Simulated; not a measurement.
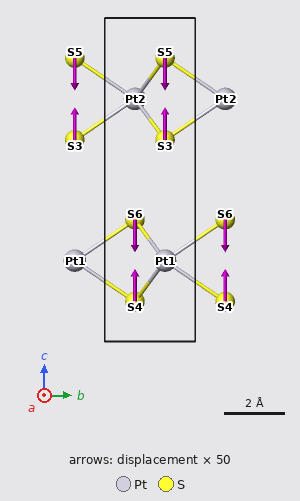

This is a relaxation of solid PtS2 (a generated structure, set up in P6_3/mmc). The starting structure is drawn; purple arrows show the displacements (the part carried along by the change of the cell is left out), 50 times their true length.

The picture is a ball-and-stick view of the cell of the calculation, seen along the a axis.

Method: DFT PBE, scalar-relativistic, plane waves, PAW.

Input file:
```yaml
crystal:
  lattice:
    - [3.5032257602, 0.0, 0.0]
    - [-1.7516128801, 3.0338825035, 0.0]
    - [0.0, 0.0, 10.8728540833]
  atoms:
    - { symbol: Pt, position: [0.3333333333, 0.6666666667, 0.25] }
    - { symbol: Pt, position: [0.6666666667, 0.3333333333, 0.75] }
    - { symbol: S, position: [0.3333333333, 0.6666666667, 0.6234916006] }
    - { symbol: S, position: [0.6666666667, 0.3333333333, 0.1234916006] }
    - { symbol: S, position: [0.3333333333, 0.6666666667, 0.8765083994] }
    - { symbol: S, position: [0.6666666667, 0.3333333333, 0.3765083994] }
basis:
  ecutwfc: 420
kpoints:
  mp_grid: { grid: [12, 12, 4] }
hamiltonian:
  xc: pbe
scf:
  occupations: { method: gaussian, width: 0.1 }
output:
  forces: true
  stress: true
  eigenvalues: true
relax:
  adjacent_minimum: "off"
  f_tol: 0.01
  max_steps: 80
  cell: { stress_tol: 0.05 }
```

Launched with:
```bash
dft run input.yaml --threads 1 --pin off --max-ram 2560MiB --backend cpu --events-out ev --progress --plain --runs-dir out
```

**What did the optimiser do to the structure, and how much energy did it gain?**

The energy falls by 6.7 meV per cell of the calculation in 2 accepted moves (3 points after the start). Largest force component: 0.088 eV/Å at the start, 0.0051 eV/Å at the end. The pressure goes from 1.07 to 0.00 GPa. At 1 point the geometry stayed and the basis and grid were re-selected for the new cell (energy shift of 0.5 meV per cell of the calculation at most each time). The largest moves relative to the cell, 0.022 Å, are those of S3, S4, S5 and S6. S3 goes along +c. Pt stays in place. The drawn cell changes as follows: a = b 3.503 → 3.511 Å (+0.2 %), c 10.873 → 11.079 Å (+1.9 %); the volume changes by +2.3 %. Some distances before and after: Pt1–S4 2.446 → 2.452 Å. The space group stays P6_3/mmc (No. 194).

Limits of the set-up: without a dispersion correction the spacing of layers or molecules that only dispersion holds together is unreliable.

Timing: the PBE cell relaxation behind this (6 atoms in its input) took 47 s of wall time on one thread of Arm Neoverse V2, with a peak memory of 0.47 GiB. The host was shared, so the time is rough. The program was a development build.
